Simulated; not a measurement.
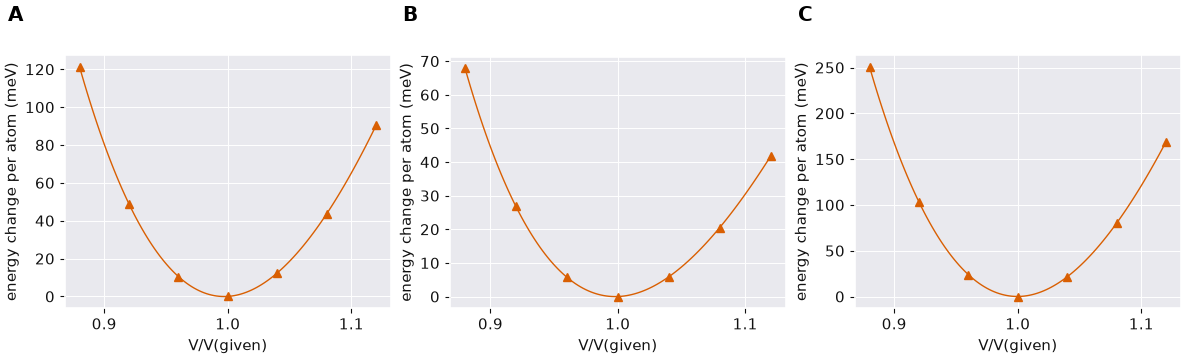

Each panel shows the energy change per atom against V/V(given) for one of these solids: Ag, Pm-3m (No. 221), 22.0 Å³/atom; V, P6/mmm (No. 191), 14.0 Å³/atom; W, P6_3/mmc (No. 194), 16.7 Å³/atom.

Calculation: plane-wave DFT, scalar-relativistic PAW made under PBE with cores redone for the functional, no dispersion; the given relaxed cell is scaled uniformly, energy at zero smearing counts from the unscaled cell, pressure at the given Fermi-Dirac smearing is positive in compression. Level: RPBE, no spin polarisation.

Match the panels to the solids.

A is V (energy change per atom from 0 meV to 121 meV, V0 13.98 Å³/atom, B0 165 GPa); B is Ag (energy change per atom from 0.00 meV to 67.92 meV, V0 21.91 Å³/atom, B0 53.2 GPa); C is W (energy change per atom from 0 meV to 251 meV, V0 16.74 Å³/atom, B0 270 GPa).

Cost: 21 timed runs behind this (RPBE equation of state) needed 0.83 to 4.3 s of wall time each (median 1.5 s), on 2 threads of Arm Neoverse V1 (where recorded). Some hosts were shared, so the times are rough. The program was a development build.
